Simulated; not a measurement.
System: rocksalt NaI, space group Fm-3m (No. 225), 2 atoms in the primitive cell, relaxed with r2SCAN; cubic a = 6.459 Å. Run without spin-orbit coupling: PBE, built-in PAW set, 8×8×8 k mesh, 420 eV cutoff, Fermi-Dirac smearing of 0.02 eV. Run with it: PBE, built-in PAW set, 8×8×8 k mesh, 420 eV cutoff, fixed occupations. Neither carries moments.

Without spin-orbit coupling the direct gaps are 3.66 eV at Γ and 5.38 eV at L.

### What does spin-orbit coupling change near the gap?

The threefold valence top at Γ (six states with spin) splits into a fourfold level on top and a twofold one 1.08 eV below it, the split-off level. The vertical gap goes from 3.66 to 3.32 eV at Γ and from 5.38 to 5.06 eV at L. A third of the splitting is 0.36 eV, which accounts for the change at Γ: the fourfold level rises by about that much. The smallest gap over all k points computed narrows from 3.66 eV (valence top at Γ, conduction bottom at Γ) to 3.32 eV.

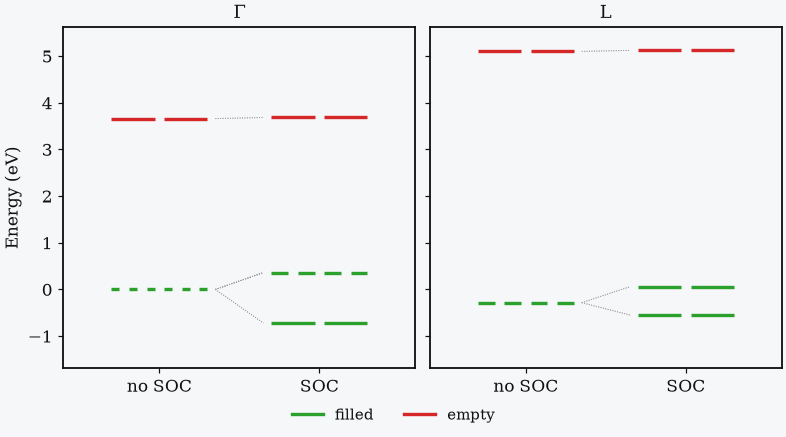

Levels at Γ and L, each bar one state with spin counted. Zero is the valence top without spin-orbit coupling, and the two sets are aligned on the mean of the six top valence states at Γ.

LDA, GGA and most meta-GGA functionals understate gaps.

Of two timed runs behind this (inputs of 2 atoms), the shorter needed 2.3 s of wall time and the longer 8.6 s, on 2 threads of Arm Neoverse V1. Among them: PBE band structure, 2.3 s. Launch command: `dft run input.yaml --threads 2 --pin off --max-ram 2211MiB --backend cpu --events-out ev --progress --plain --runs-dir out`. The hosts were shared with other jobs. The program was a development build.
